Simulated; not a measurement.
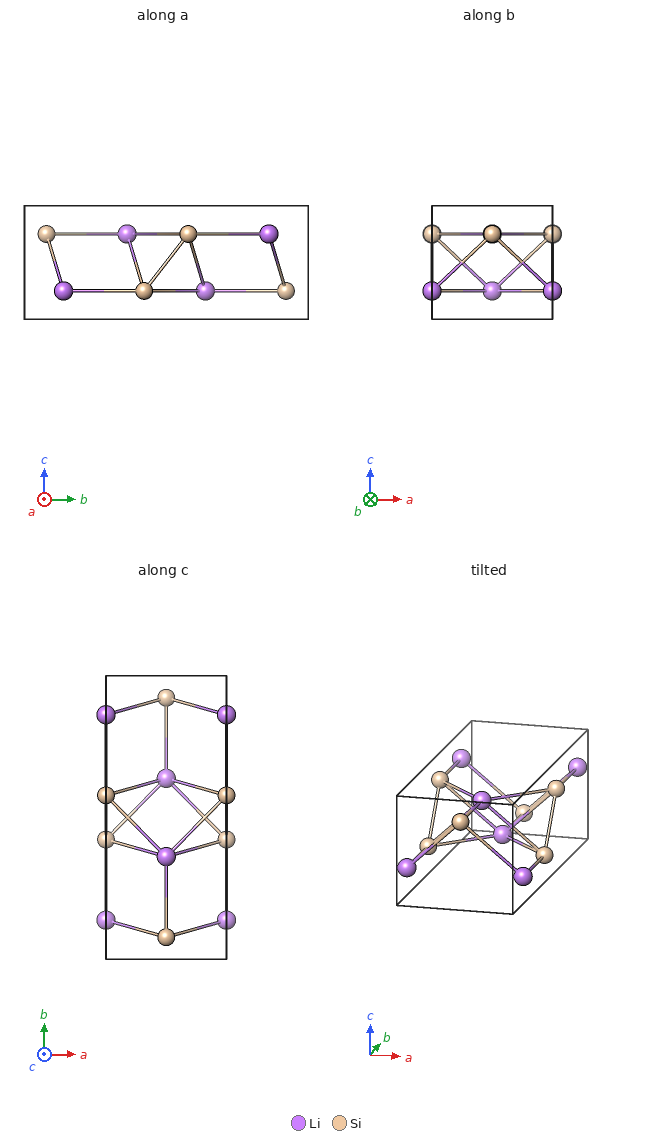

This ball-and-stick model is shown along the a axis, along the b axis, along the c axis and slightly off an axis. The edges of the conventional unit cell are marked.

Lattice parameters: a = 3.880 Å, b = 9.131 Å, c = 3.665 Å, α = 90.00°, β = 90.00°, γ = 90.00°.

### Put the structure into a table of Wyckoff sites, with free fractional coordinates to two decimals.

Space group Cmcm (No. 63).
```tsv
atom	site	x	y	z
Li	4c	0.50	0.36	0.75
Si	4c	0.00	0.42	0.25
```

The structure comes from a structure type filled with these elements by a generator (whether the compound takes this form wasn't checked). It was relaxed at fixed volume with DFT PBE, scalar-relativistic, plane waves, PAW.

Cost: the PBE fixed-volume relaxation behind this (4 atoms in its input) needed 67 s of wall time on one thread of Arm Neoverse V2, with a peak memory of 0.51 GiB. The host was shared, so the time is rough. The program was a development build.
